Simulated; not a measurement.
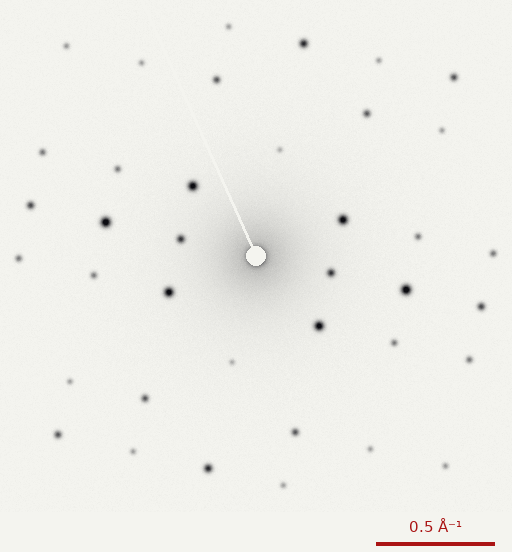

Kinematic zone-axis pattern, calculated for 100 keV electrons with B = 0.5 Å².

Phase: Co, space group Ia-3 (No. 206), a = 6.11 Å. Structure: the end point of a relaxation with the program, DFT PBE, scalar-relativistic, plane waves, PAW; the starting structure was generated, so it need not be a known form of this composition.

> Measure the pattern against the scale bar and name the zone.

The spots form a rectangular net whose two shortest vectors correspond to d = 4.32 Å and 3.05 Å, 90.0° apart. They index as 1 -1 0 (itself extinct) and 0 0 2, so the zone axis is ±[110] (or an equivalent direction of <110>).

> Which reflections of this zone are missing, and why?

The lattice centring (I) removes all reflections that break h + k + l = 2n; a glide plane extinguishes reflections such as 1 -1 0, 3 -3 0; reflections such as 2 -2 -2, 2 -2 2, 2 -2 -4 are allowed by the space group alone, but for these atoms absent or too weak to see. In a thicker crystal double diffraction can put intensity into those places emptied by glide planes or screw axes that lie on the net of the visible spots, but never into those emptied by centring.

The PBE cell relaxation behind this (8 atoms in its input) took 5.8 min of wall time on one thread (processor not recorded). The program was a development build.
